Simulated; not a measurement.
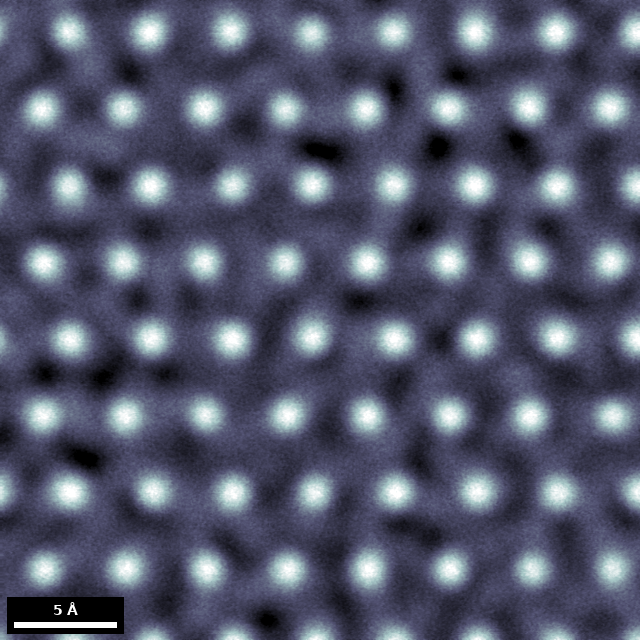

HAADF-like image of Ba (P6_3/mmc, No. 194). Simulated incoherent Z contrast: every atom adds Z^1.7 spread by a probe of 1.30 Å full width; channelling and multiple scattering are left out. The probe carries 15 % of its weight in a tail 2.5 times as wide. The display is stretched by a gamma of 0.65; percentages refer to the linear signal. Shot noise, a slight drift and the speckle of an amorphous layer were added. Model: the input geometry of an electronic-structure calculation (not necessarily at equilibrium); the starting structure was generated, so it need not be a known form of this composition.

```xyz
2
Lattice="4.5525 0.0000 0.0000 -2.2763 3.9426 0.0000 0.0000 0.0000 7.4494" Properties=species:S:1:pos:R:3 pbc="T T T"
Ba    0.0000    2.6284    1.8623
Ba    2.2763    1.3142    5.5870
```

Question: Which beam direction gives this image, [201], [100], [101] or [310]? (Directions equivalent by symmetry count as one.)

Answer: [100]. The projected cells are 2.88 × 4.20 Å, 110° for [201]; 3.94 × 7.45 Å, 90° for [100]; 3.88 × 4.40 Å, 116° for [101]; 1.49 × 7.45 Å, 90° for [310], and the image repeats as the [100] one does.

Timing: the run behind this (2 atoms in its input) took 3.6 s of wall time on 2 threads (processor not recorded). The program was a development build.
